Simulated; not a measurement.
Pd (P6/mmm, No. 191): the geometry given to an electronic-structure calculation, possibly off equilibrium; the starting structure was generated, so it need not be a known form of this composition.

Space group P6/mmm (No. 191). a = 4.426 Å, b = 4.426 Å, c = 2.634 Å, α = 90.00°, β = 90.00°, γ = 120.00°
```tsv
atom	site	symmetry	x	y	z
Pd	1a	6/mmm	0.0000	0.0000	0.0000
Pd	2d	-6m2	0.3333	0.6667	0.5000
```

Question: What will a Z-contrast image along [100] show? Simulation: incoherent imaging, intensity Z^1.7 per atom, probe width 0.76 Å, thin sample. The probe carries 25 % of its weight in a tail 2.5 times as wide. The display is stretched by a gamma of 0.65; percentages refer to the linear signal. A slight drift was added.

Answer: The columns repeat on a rectangular net of 2.63 × 3.83 Å (plane group p2mm). All columns are alike (Pd). The shortest distance between visible columns is 1.28 Å in projection. Along the beam the structure repeats every 4.43 Å (by the cell; the image doesn't show it).

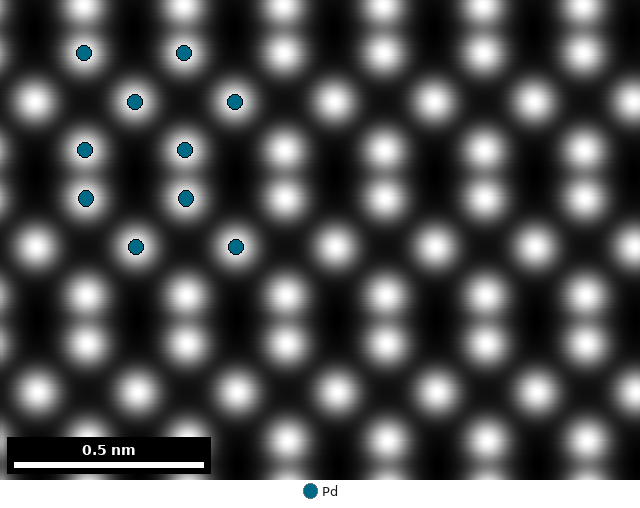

The simulated image, with the columns of the model marked in one corner.

The run behind this (3 atoms in its input) needed 3.8 s on 2 threads (processor not recorded). The program was a development build.
